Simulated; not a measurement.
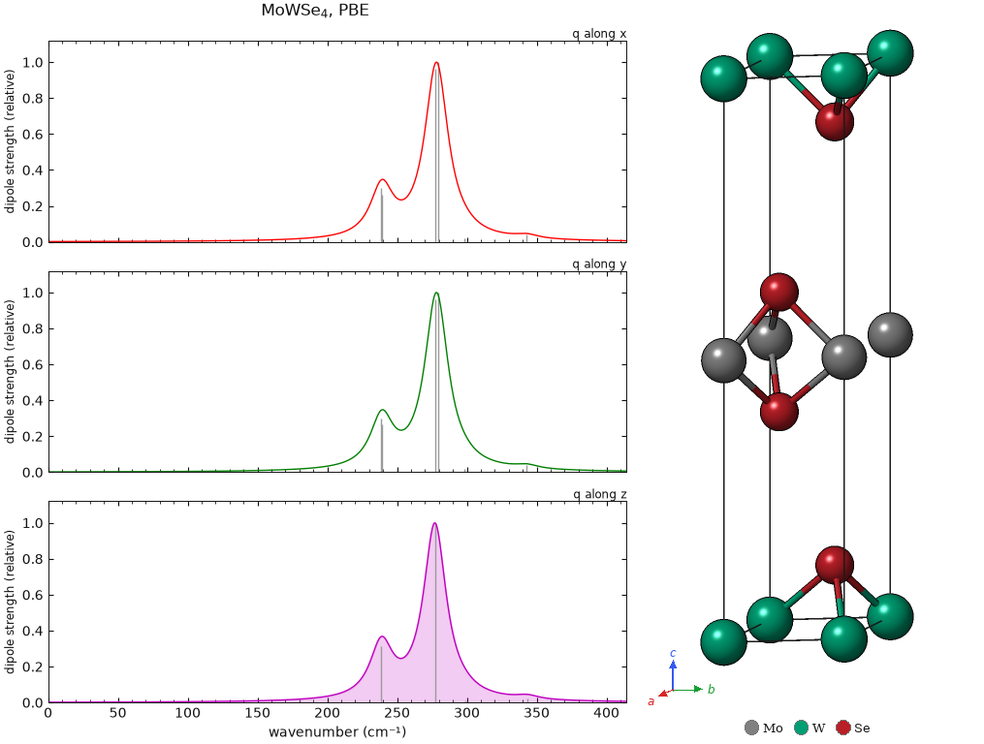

How it was computed, with an electronic-structure code: optical phonons of an insulator on the approach to the zone centre along x, y and z with the field of polar modes, imaginary frequencies are negative; plane waves with PAW datasets. Level: PBE, no spin polarisation.

wave cutoff 420 eV; k mesh 12×12×2; occupations fixed; pressure 0 GPa.

The given structure:
```
CELL_PARAMETERS angstrom
3.32055 0.00000 0.00000
-1.66028 2.87568 0.00000
0.00000 0.00000 15.72234
ATOMIC_POSITIONS crystal
Mo 0.00000 0.00000 0.50000
W 0.00000 0.00000 0.00000
Se 0.33333 0.66667 0.10674
Se 0.66667 0.33333 0.39386
Se 0.66667 0.33333 0.60614
Se 0.33333 0.66667 0.89326
```

Polar optical modes, transverse and longitudinal, for each direction of approach to the zone centre for MoWSe₄, space group P-6m2 (No. 187) (cell built by us, not taken from a database). Lines are broadened by Lorentzians of 20 cm⁻¹ full width; each panel is scaled to its strongest line. The conventional cell is drawn beside the plot.

Along x the polar lines lie at 238.8, 239.5, 277.1, 279.4, 343.0 cm⁻¹; along y the polar lines lie at 238.8, 239.5, 277.1, 279.4, 343.0 cm⁻¹; along z the polar lines lie at 238.8, 277.1, 343.3 cm⁻¹ (lines above 2 % of the strongest).

Caveats: response not fully shown to be converged on the k mesh.
